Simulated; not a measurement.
# BeS: Wannier-function calculation

- system: BeS (2 atoms in the cell)
- method: maximally localised Wannier functions of PBE bands, plane waves, PAW, no spin polarisation

The structure was built on a prototype by a generator. The geometry comes from this level: r2SCAN. It belongs to a series of runs on one base structure; here: anion s p. Figures and captions count atoms from 1; the log counts them from 0 in places.

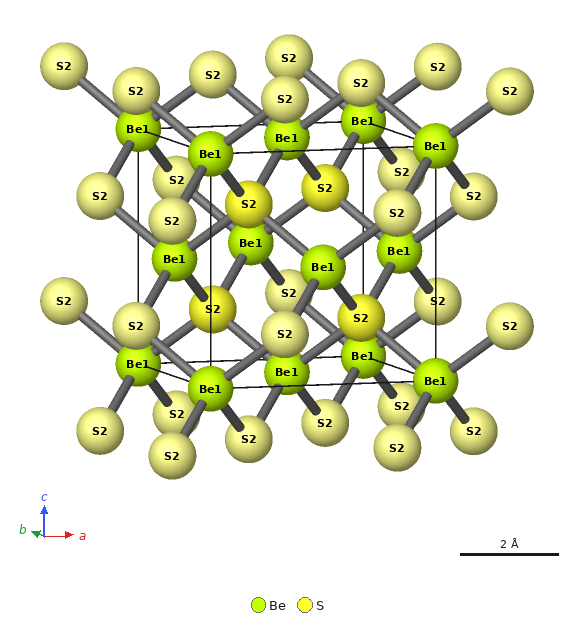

Fig. 1: The structure (ball-and-stick view of the cell 4 times as large as that of the calculation, set on its symmetry axes, seen slightly off an axis; neighbours outside the cell are drawn fainter; atoms are numbered from 1 in the order of the input).

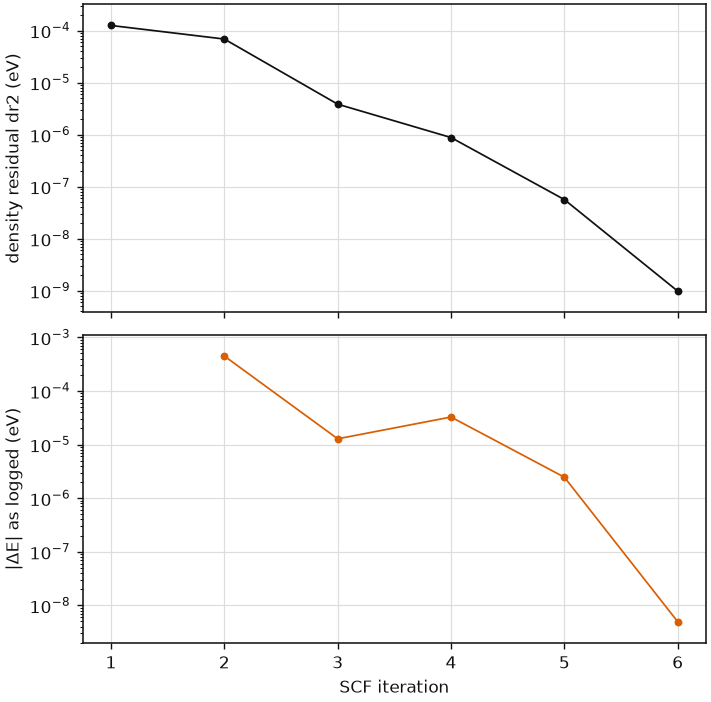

Fig. 2: Convergence of the self-consistent field: density residual dr2 and size of the energy change against the SCF iteration. The residual falls at every step.

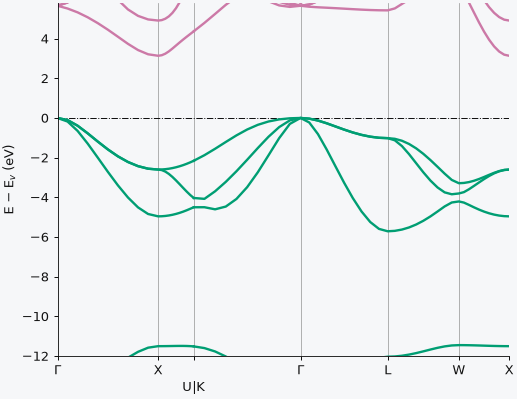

Fig. 3: Band structure along Γ–X–U|K–Γ–L–W–X, with energies from the valence-band top. There is a gap of 3.14 eV on this path, indirect, from Γ to X.

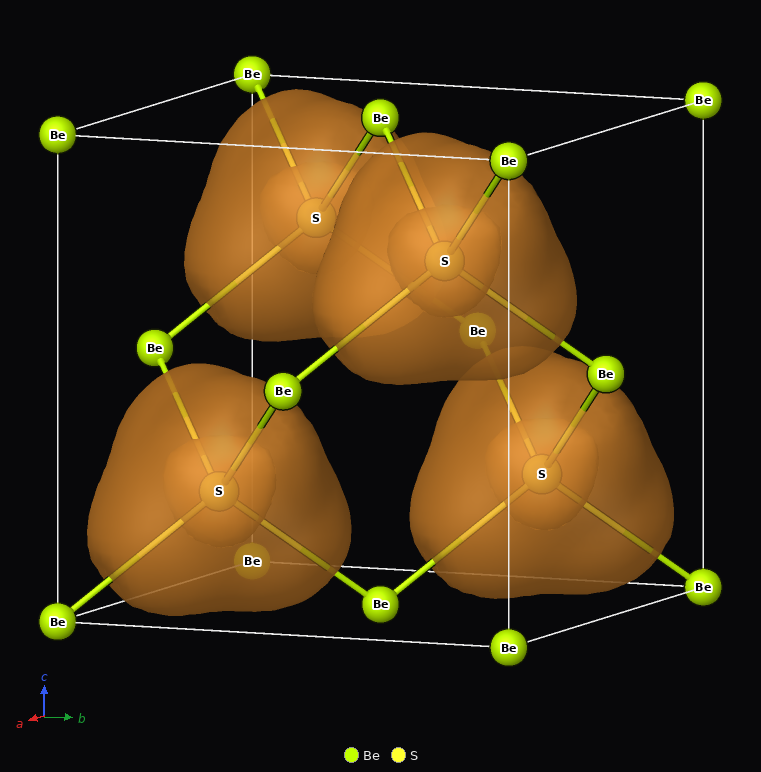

Fig. 4: Isosurface of the electron localisation function at 0.7 (orange), seen slightly off an axis. Only the valence region is drawn (cores and ρ < 0.01 e/Å³ removed). Sticks mark near contacts. The outline is the cell set on symmetry axes. Values along some short contacts: The fields are those of the smooth PAW valence density.

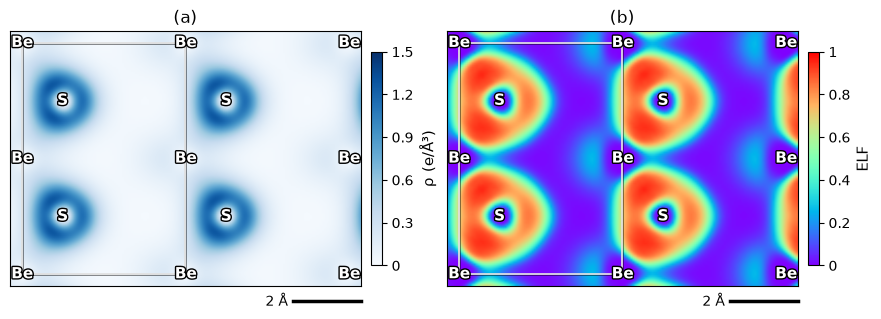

Fig. 5: (a) valence charge density (pseudo); (b) electron localisation function on the (011) plane of the conventional cell. Atoms in the plane: Be and S. Away from the nuclei the density in this plane falls to 0.02 e/Å³ at its lowest.

These pictures come from the run below.

Input file
```yaml
crystal:
  lattice:
    - [0.0, 2.4343062304, 2.4343062304]
    - [2.4343062304, 0.0, 2.4343062304]
    - [2.4343062304, 2.4343062304, 0.0]
  atoms:
    - { symbol: Be, position: [0.0, 0.0, 0.0] }
    - { symbol: S, position: [0.25, 0.25, 0.25] }
kpoints:
  mp_grid: { grid: [8, 8, 8] }
  band_path:
    path:
      - [[0.0, 0.0, 0.0], [-0.5, -0.5, -8.398770880608e-34], [-0.375, -0.375, 0.25]]
      - [[-0.375, 3.321472579374e-17, 0.375], [0.0, 0.0, 0.0], [7.805291127171e-18, 7.805291127171e-18, 0.5], [-0.5, -0.25, 0.25], [-0.5, -0.5, -8.398770880608e-34]]
    npoints: 10
hamiltonian:
  xc: pbe
scf:
  occupations: { method: fixed }
  n_extra_bands: 6
output:
  forces: false
  stress: false
  eigenvalues: true
  wannier:
    kmesh: [6, 6, 6]
    projections: [{ species: S, l: s, shell: 3 }, { species: S, l: p, shell: 3 }]
    minimise: true
    write_hr: true
    conv_tol: 1.0e-08
    max_iter: 3000
  write_density: true
  write_potential: true
  elf: true
  volumetric_format: npy
```

File wannier.win
```
! dft wannier90 interface
! projections by site (counted from 0) and shell: 1 3S, 1 3P
! states of the run's bands (counted from 1): 1-4
! their least projectability: 0.9077
num_bands = 4
num_wann  = 4
num_iter  = 2000
conv_tol = 1e-8
conv_window = 5
guiding_centres = true
write_hr = true

begin unit_cell_cart
Ang
                      0.0             2.4343062304             2.4343062304
             2.4343062304                      0.0             2.4343062304
             2.4343062304             2.4343062304                      0.0
end unit_cell_cart

begin atoms_frac
Be                       0.0                      0.0                      0.0
S                       0.25                     0.25                     0.25
end atoms_frac

mp_grid = 6 6 6
```

Launched with:
```bash
dft run input.yaml --threads 4 --pin off --max-ram 3686MiB --backend cpu --events-out ev --progress --plain --runs-dir out
```

The program's output
```
scf.n_extra_bands = 6 over 4 filled bands (N_el = 8.0): the run solves 10 bands
Engine: dft, aarch64-unknown-linux-gnu
Pseudopotentials: kind: paw
Pseudopotential: Be, paw, valence charge 2, recommended cutoff 420 eV (normal), Be.paw
Pseudopotential: S, paw, valence charge 6, recommended cutoff 420 eV (normal), S.paw
Functional definition: PBE
  parameter kappa = 0.804
  parameter beta = 0.06672455060314922
  exchange = pbe_x(kappa = kappa, mu = beta*pi^2/3)
  correlation = pbe_c(beta = beta)
Crystal: 2 atoms, lattice volume = 28.851 Å³
Basis set: ecut = 420 eV, 537 PW (Γ)
Bands: 10, of which v1, the nominal top of the filled ones, is band 4 counted from 1 (3 counted from 0)
Symmetry: 24 space group operations
Space group: F-43m (ITA 216), of the structure as read, at distance tolerance 3.1e-5 Å
k-points: 29 of 512 (time reversal used)
Non-local potential: Be, projectors of the file, l = 0: 2, l = 1: 2, l = 2: 1
Non-local potential: S, projectors of the file, l = 0: 2, l = 1: 2, l = 2: 2
PAW form: soft (Blöchl's): semilocal exchange-correlation on the pseudo side does not see the compensation charge
PAW one-centre angular grid: Be, 110 points (default); XC on 64 Gauss nodes
PAW one-centre angular grid: S, 110 points (default); XC on 64 Gauss nodes
Initial density: superposition of atomic densities (neutral atoms: chi_scale 0, normalization atom), corrected by the library's trained network
Initial wavefunctions: pseudopotential atomic-orbital guess
Functional: x = pbe(κ = 0.804, μ = 0.2195149727645171), c = pbe(β = 0.06672455060314922)
SCF iter   1: F=—  HF=-996.965686 eV  |F-HF|=—  |Δ(HF+E_count)|=         —  Δρ=6.93e-4  dr2=1.25e-4  ethr=1.77e-3  ⟨swp⟩=4.5  Hψ=1835  notcnv=0  defer=103
preconditioner: auto → none  [insulator: Δε(μ)=3.134 eV  Ē_g=14.597 eV  n_scr=0 (ndim 8)  ℏωp=19.6 eV  f_vac=0.000  ε∞_Penn≈2.8]
SCF iter   2: F=—  HF=-996.965238 eV  |F-HF|=—  |Δ(HF+E_count)|=   4.48e-4  Δρ=4.88e-4  dr2=6.85e-5  ethr=1.56e-6  ⟨swp⟩=2.2  Hψ=688  notcnv=0  defer=110
SCF iter   3: F=—  HF=-996.965251 eV  |F-HF|=—  |Δ(HF+E_count)|=   1.28e-5  Δρ=1.74e-4  dr2=3.83e-6  ethr=8.56e-7  ⟨swp⟩=2.3  Hψ=351  notcnv=0  defer=103
SCF iter   4: F=—  HF=-996.965284 eV  |F-HF|=—  |Δ(HF+E_count)|=   3.26e-5  Δρ=5.82e-5  dr2=8.75e-7  ethr=4.79e-8  ⟨swp⟩=2.0  Hψ=357  notcnv=0  defer=108
iter 5 did not close the SCF: its close was put off for the readings that it lacked (scf_convergence_deferred on its scf_iter line)
SCF iter   5: F=-996.965286 eV  HF=-996.965286 eV  |F-HF|=1.77e-8  |Δ(HF+E_count)|=   2.46e-6  Δρ=1.28e-5  dr2=5.61e-8  ethr=1.09e-8  ⟨swp⟩=2.6  Hψ=354  notcnv=0  defer=111
SCF iter   6: F=-996.965286 eV  HF=-996.965286 eV  |F-HF|=5.95e-10  |Δ(HF+E_count)|=   4.95e-9  Δρ=1.68e-6  dr2=9.75e-10  ethr=7.02e-10  ⟨swp⟩=5.6  Hψ=1728  notcnv=0
SCF 1 converged in 6 iterations: F = -996.965286 eV  dr2 = 9.75e-10
  greatest PAW one-centre occupation: 0.849 electrons in one spin orbital (limit 2), on the S atom at site 1 (counted from 0), in its partial waves of l = 0
NSCF: frozen V_eff on 62 k-points
NSCF: frozen V_eff on 19 k-points
the Wannier pass solved 19 of the 216 points of its mesh, and has the states at the others by symmetry: states obtained by the crystal's operations at points that were solved too leave a residual of 1.96e-13 eV (read by the count's bands and the next), within 6.67e-6 eV
SCF converged after 6 iterations
Free energy (F): -996.965286 eV
Harris-Foulkes:  -996.965286 eV  (|F-HF|=5.95e-10)
Internal energy: -996.965286 eV  (E = F + TS)
E sigma→0 (E₀):  -996.965286 eV
Fermi energy:    5.208439 eV
--- Per-component energies (eV) ---
  E_band       = 0.760574
  E_kinetic    = 127.995083
  E_local      = -116.936433  (includes V_loc(G=0)·N_el)
  E_nonlocal   = 32.740355
  E_hartree    = 36.020876
  E_xc         = -117.188208
  E_vxc        = -108.674253  (∫ρ·V_xc dr)
  E_paw        = -659.926592  (= ΣΔE_a)
  E_vpaw       = -6.405711  (= ΣTr[D̂ρ^β])
  E_aug_tail   = 0.000001  (compensation charges beyond the density's cutoff)
  E_ewald      = -299.670369
  E_smearing   = -0.000000  (= −TS)
  E_closure    = -0.000000  (closes the sum)
  Σ components = -996.965286   (vs F -996.965286, Δ=0.00e0)
--- Band table (eV; the first three rows and the last of 29) ---
  k-point 0: bands = ["-8.4065", "5.2084", "5.2084", "5.2084", "10.8649", "10.8649", "10.8649", "10.9989", "17.8281", "17.8281"]
  k-point 1: bands = ["-8.2319", "4.0213", "5.0129", "5.0129", "10.7766", "11.2146", "11.2146", "12.2867", "17.1856", "17.1856"]
  k-point 2: bands = ["-7.7517", "1.9427", "4.6218", "4.6218", "10.7181", "11.7519", "11.7519", "14.3855", "16.9627", "16.9627"]
  k-point 28: bands = ["-6.2437", "0.9993", "1.4018", "1.9184", "11.6584", "13.2734", "13.5945", "13.9672", "19.3308", "19.5194"]
Wannier search: line search 1 of at most 3000: gauge-dependent spread (as the search counts it) 2.2023165 Å², largest recent change 1.3e-1 Å² and fall left 1.5e-4 Å² against conv_tol 1.0e-8 Å², 0 stops escaped
```

File rho_z.tsv
```
# z_ang	rho[e/angstrom^3]
# format = dft-planar-average/11
# lattice	0.000000000	2.434306230	2.434306230
# lattice	2.434306230	0.000000000	2.434306230
# lattice	2.434306230	2.434306230	0.000000000
# sites	2
# site	4	0.000000000	0.000000000	0.000000000
# site	16	1.217153115	1.217153115	1.217153115
0.000000	3.089467e-1
0.143443	3.669883e-1
0.286886	4.153737e-1
0.430329	4.449779e-1
0.573771	4.525378e-1
0.717214	4.424339e-1
0.860657	4.237616e-1
1.004100	4.042886e-1
1.147543	3.856998e-1
1.290986	3.639022e-1
1.434429	3.338920e-1
1.577872	2.947385e-1
1.721314	2.505999e-1
1.864757	2.078747e-1
2.008200	1.717474e-1
2.151643	1.446257e-1
2.295086	1.267088e-1
2.438529	1.174116e-1
2.581972	1.162929e-1
2.725415	1.233714e-1
2.868857	1.392706e-1
3.012300	1.652296e-1
3.155743	2.026500e-1
3.299186	2.516387e-1
```

File v_z.tsv
```
# z_ang	v_es[eV]	v_tot[eV]
# format = dft-planar-average/11
# xc	pbe
# density_cutoff_ev	1680
# datasets	Be=:simpson_from_first_knot:soft	S=:simpson_from_first_knot:soft
# lattice	0.000000000	2.434306230	2.434306230
# lattice	2.434306230	0.000000000	2.434306230
# lattice	2.434306230	2.434306230	0.000000000
# sites	2
# site	4	0.000000000	0.000000000	0.000000000
# site	16	1.217153115	1.217153115	1.217153115
0.000000	-1.170768e0	-1.202671e1
0.143443	-2.521802e0	-1.386117e1
0.286886	-3.366964e0	-1.504906e1
0.430329	-3.547280e0	-1.549810e1
0.573771	-3.151196e0	-1.530296e1
0.717214	-2.440647e0	-1.469813e1
0.860657	-1.700608e0	-1.389379e1
1.004100	-1.018854e0	-1.290948e1
1.147543	-2.243796e-1	-1.161218e1
1.290986	8.540176e-1	-9.914328e0
1.434429	2.318359e0	-7.824644e0
1.577872	4.104967e0	-5.460514e0
1.721314	5.890476e0	-3.105247e0
1.864757	7.293593e0	-1.155022e0
2.008200	8.124878e0	1.562739e-1
2.151643	8.460879e0	8.612054e-1
2.295086	8.428040e0	1.030662e0
2.438529	8.091344e0	7.340550e-1
2.581972	7.442231e0	-3.454156e-2
2.725415	6.391247e0	-1.346605e0
2.868857	5.022368e0	-3.098291e0
3.012300	3.511546e0	-5.195637e0
3.155743	1.969069e0	-7.497164e0
3.299186	3.968912e-1	-9.819532e0
```

File wannier.spreads.toml
```
omega_i_ang2 = 4.187816513748402
omega_d_ang2 = 0.0005797907947793412
omega_od_ang2 = 0.6092242842782519
omega_total_ang2 = 4.797620588821433
least_projectability = 0.9076921378577013
b_vectors_match_mmn = true
n_iter = 24
converged = true
rejected_fitted_steps = 1

[[wannier]]
r = [1.5944109592896318, 1.5944109642824744, 0.8398952720768539]
spread = 1.1994051430069437

[[wannier]]
r = [0.8398952680186302, 1.5944109552918113, 1.594410962792426]
spread = 1.1994051453873738

[[wannier]]
r = [0.839895273108956, 0.8398952691786242, 0.8398952691630507]
spread = 1.1994051471795157

[[wannier]]
r = [1.5944109604074221, 0.8398952718190714, 1.594410957028498]
spread = 1.1994051532477208

[[curvature_check]]
after_line_search = 9
omega_tilde_before_ang2 = 2.201950027319669
krylov_steps = 28
lowest_ritz_value_ang2 = -2.5734796110409053
residual_ang2 = 8.02548907146327e-9
settled = true
first_negative_step = 2
curvature_along_ang2 = -0.47547680578848933
angle_rad = 1.5707963267948963
omega_tilde_after_ang2 = 1.567576543565582
outcome = "escaped"

[[curvature_check]]
after_line_search = 24
omega_tilde_before_ang2 = 0.6098040750730312
krylov_steps = 15
lowest_ritz_value_ang2 = 1.186337527967608
residual_ang2 = 8.665927356965253e-9
settled = true
outcome = "no-negative-curvature"
```

Results in brief

| quantity | value |
| --- | --- |
| outcome | converged |
| space group (tolerance 0.01 Å) | F-43m (216) |
| electrons treated | 8 |
| free energy | −996.9653 eV |
| total spread of the Wannier functions | 4.798 Å² |
| Fermi energy | 5.208 eV |
| gap on the k-point mesh | 3.14 eV |
| hardware | 4 threads of Arm Neoverse V2, 24 GiB of memory available, shared host |
| wall time | 0.66 s (CPU time 2 s) |
| peak memory | 0.26 GiB |
